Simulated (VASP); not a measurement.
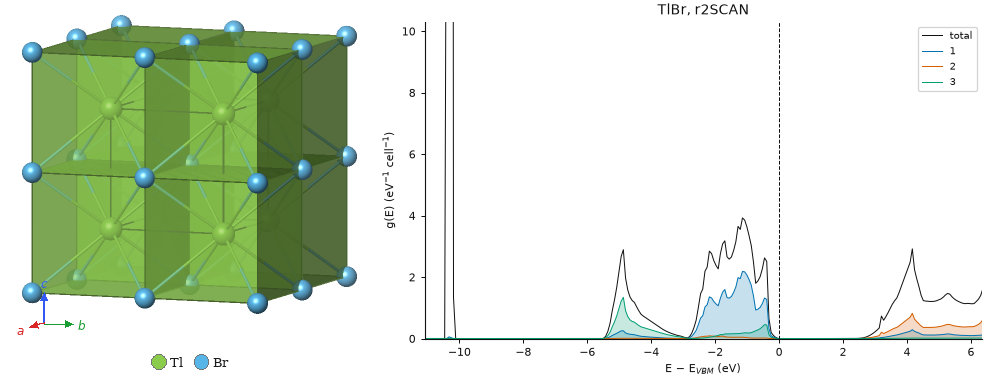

Density of states, beside the structure. Energies are counted from the top of the valence band. The partial curves are projected inside the PAW spheres; the rest of the total lies in parts that aren't drawn and between the spheres.

Structure: CsCl-type TlBr, space group Pm-3m (No. 221), 2 atoms in the cell; cubic a = 3.996 Å.

Level of theory: r2SCAN, VASP PAW PBE potentials, release 64 (Tl_d, Br), no spin polarisation, no spin-orbit coupling, 6×6×6 k mesh in the self-consistent step, 520 eV cutoff; code VASP.

Question: The numbered curves are projections. Which is which? The candidates: Br p, Tl p, Tl s.

Answer: 1 is Br p; 2 is Tl p; 3 is Tl s.

Question: Is there a gap at the Fermi level, and how wide?

Answer: There is a gap; over the k points computed it is 2.33 eV.

The density of states comes from the program's own step for it, whose mesh and broadening can differ from those of the self-consistent step. The PAW data sets were made with another functional. Spin-orbit coupling is left out, which matters for Tl and Br.

The VASP run behind this (2 atoms in its input) took 84 s of wall time on one MPI rank of Intel Xeon 6975P-C (Granite Rapids). Command: `mpirun -np 1 vasp_std > vasp.out`. The host was shared with other jobs, which can slow a run.
